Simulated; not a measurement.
## Electronic structure of Al5InSb6 in real space

Input file:

```
crystal:
  lattice:
    - [4.4712815634, 0.0, 0.0]
    - [0.0, 4.4712815634, 0.0]
    - [0.0, 0.0, 18.6563513344]
  atoms:
    - { symbol: Al, position: [0.0, 0.0, 0.6631731454] }
    - { symbol: Al, position: [0.5, 0.5, 0.8264599726] }
    - { symbol: Al, position: [0.5, 0.5, 0.1735400274] }
    - { symbol: Al, position: [0.0, 0.0, 0.3368268546] }
    - { symbol: Al, position: [0.5, 0.5, 0.5] }
    - { symbol: In, position: [0.0, 0.0, 0.0] }
    - { symbol: Sb, position: [0.5, 0.0, 0.5815496988] }
    - { symbol: Sb, position: [0.0, 0.5, 0.7447801316] }
    - { symbol: Sb, position: [0.5, 0.0, 0.906963575] }
    - { symbol: Sb, position: [0.0, 0.5, 0.093036425] }
    - { symbol: Sb, position: [0.5, 0.0, 0.2552198684] }
    - { symbol: Sb, position: [0.0, 0.5, 0.4184503012] }
basis:
  ecutwfc: 420
kpoints:
  mp_grid: { grid: [6, 6, 2] }
hamiltonian:
  xc: pbe
scf:
  occupations: { method: gaussian, width: 0.02 }
output:
  forces: true
  stress: true
  eigenvalues: true
  write_density: true
  write_potential: true
  elf: true
  volumetric_format: npy
relax:
  adjacent_minimum: "off"
  f_tol: 0.01
  max_steps: 80
  cell: { stress_tol: 0.05 }
```

Launched as:

```sh
dft run input.yaml --threads 1 --pin off --max-ram 2560MiB --backend cpu --events-out ev --progress --plain --runs-dir out
```

Below, planes, directions and counts refer to the conventional cell (a = 4.45 Å, b = 4.45 Å, c = 18.86 Å, α = 90.00°, β = 90.00°, γ = 90.00°).

The fields are those of the run's last geometry, not of the input's.

Space group P-4m2; a structure generated by program, which may or may not match a known phase.

All numbers below come from DFT PBE, scalar-relativistic, plane waves, PAW.

In a PAW calculation such maps are meaningful between the atoms, not at the nuclei.

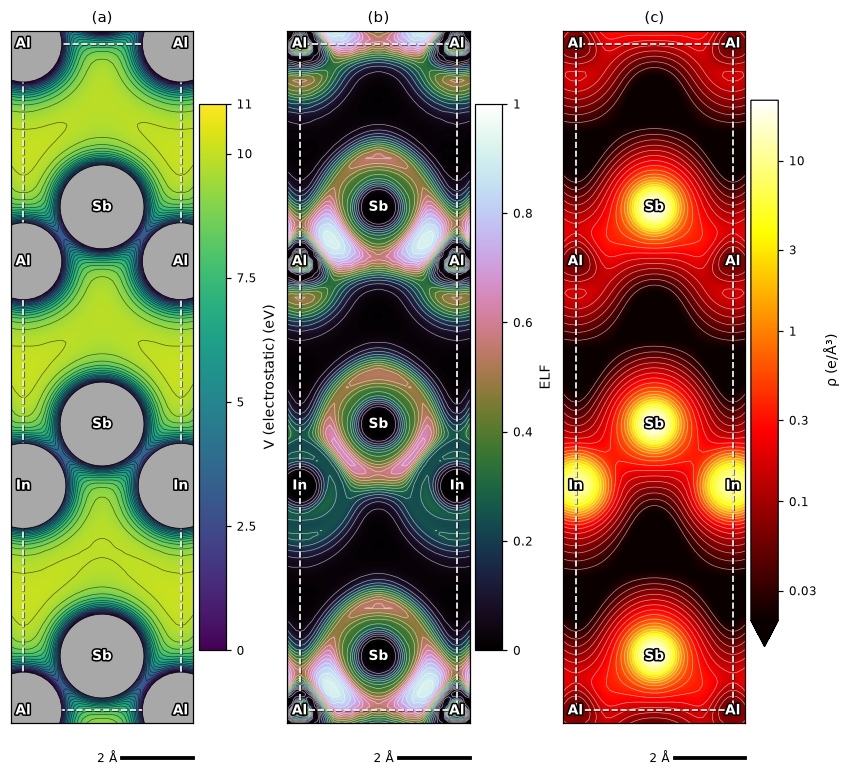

Figure 1. (a) electrostatic potential (local pseudopotential plus Hartree) felt by an electron; (b) ELF; (c) valence charge density (pseudo) on the (100) plane of the conventional cell. Grey discs cover the atomic cores in the potential map.

### Describe what can be read from this map.

The plane passes through Al, In and Sb nuclei. Al–Sb (2.71 Å): the density is about 0.39 e/Å³ at the midpoint; the ELF peaks at about 0.90 between the atoms: a covalent bond. In–Sb (2.83 Å): the density is about 0.35 e/Å³ at the midpoint; the ELF peaks at about 0.65 between the atoms. Between the atoms the lowest density in this plane is 0.009 e/Å³. Outside the cores the potential energy rises away from the atoms and is highest about 2.7 Å from the nearest atoms; its zero is arbitrary.

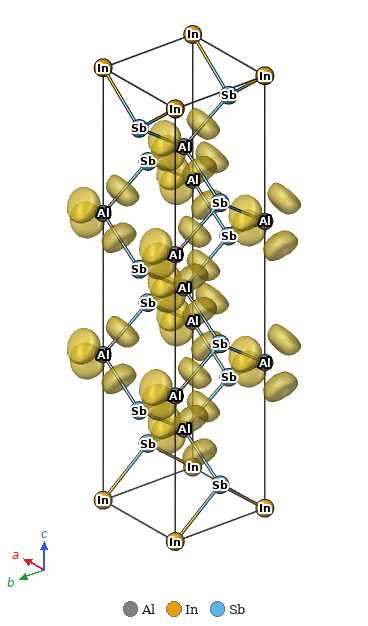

Figure 2. Isosurface of the ELF at 0.75 (yellow), seen at an oblique angle. Core shells and regions of very low density are left out. Sticks mark near contacts.

### Where are the electrons localised?

At this value the surface marks out 20 regions between bonded Al–Sb atoms (shared pairs), counted in one cell of 12 atoms. Any copies at cell faces, edges or corners count once.


Al–Sb (2.70 Å): the ELF peaks at about 0.90 between the atoms: a shared electron pair.

### Does the calculation make it a metal, or give it a gap?

It is gapped, with a Kohn–Sham gap of 0.88 eV at the computed k-points, an upper bound to the gap of this method.

The PBE cell relaxation behind this (12 atoms in its input) needed 3.9 min (wall time) on one thread of Intel Xeon Platinum 8259CL (Skylake/Cascade Lake), with a peak memory of 0.81 GiB. The host was shared, so the time is rough. The program was a development build.
